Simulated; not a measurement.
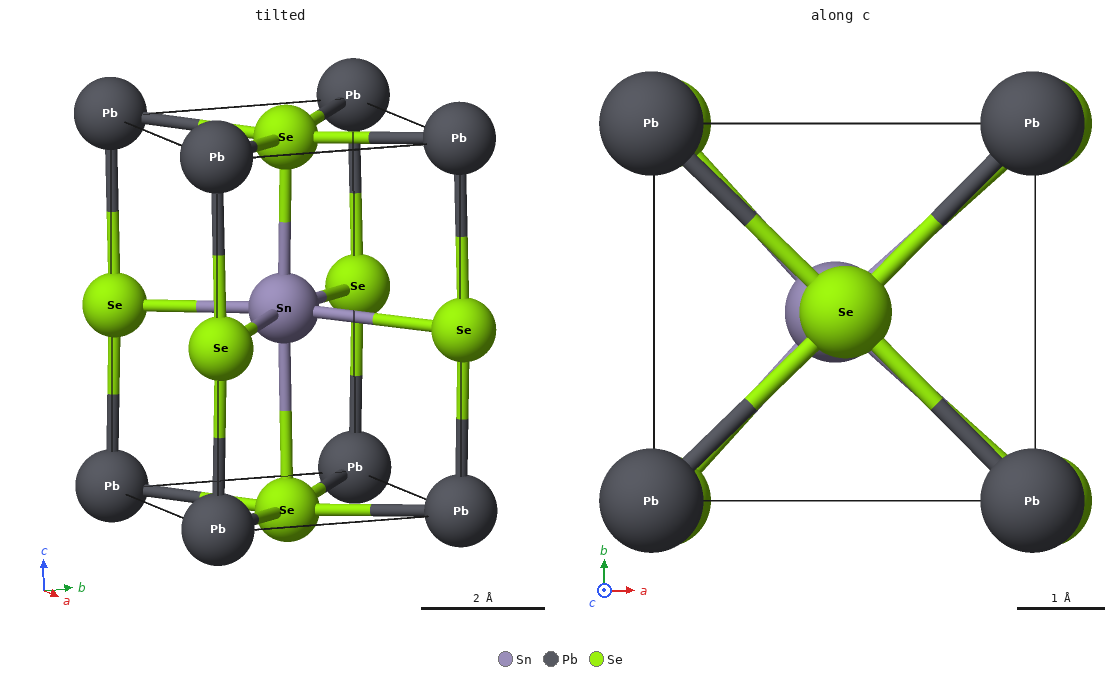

We look at a ball-and-stick model of the crystal slightly off an axis and along the c axis. The conventional unit cell is outlined; an atom on or near a face, edge or corner is repeated at each equivalent position. Cell: a = 4.38 Å, b = 4.34 Å, c = 6.19 Å, α = 90.00°, β = 90.56°, γ = 90.00°.

The model was built from a structure type filled with these elements by a generator (whether the compound takes this form wasn't checked). Earlier steps of the study, as a rule a relaxation of our own, may have changed the cell and positions, so they can lie some per cent off the listed ones. It went into a calculation with the program.

**Describe the crystal.**

The solid is SnPbSe$_{2}$. The lattice is primitive monoclinic and the space group Pm (No. 6). Content of the cell: 1 Sn, 1 Pb, 2 Se (Z = 1). Coordination numbers (contacts within bonding distance): Sn 6, Pb 6 and Se 6.

The calculation used an electronic-structure code, DFT PBE, scalar-relativistic, plane waves, PAW, with a kinetic-energy cutoff of 420 eV, k-grid 8×8×6, Gaussian smearing of 0.01 eV, no spin polarisation.

**Does it come out as a metal, or with a gap?**

A semiconductor at this level, with a gap of 0.08 eV, indirect.

**What are the atomic charges by Bader's partition?**

Sn +0.84 e; Pb +0.89 e; Se -0.87 e.

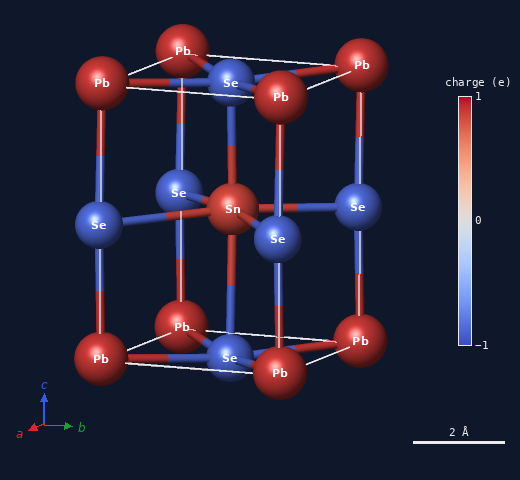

The atoms coloured by those charges. The run's cell of 4 atoms is drawn.

**Has the structure come to rest?**

Yes. The largest force is 0.01 eV/Å. The pressure is 0.0 GPa, close to zero.

The PBE single point behind this (4 atoms in its input) took 3.8 min of wall time on one thread of Arm Neoverse V2, with a peak memory of 0.94 GiB. The command was `dft run input.yaml --threads 1 --pin off --max-ram 3072MiB --backend cpu --events-out ev --progress --plain --runs-dir out`. The host was shared, so the time is rough. The program was a development build.
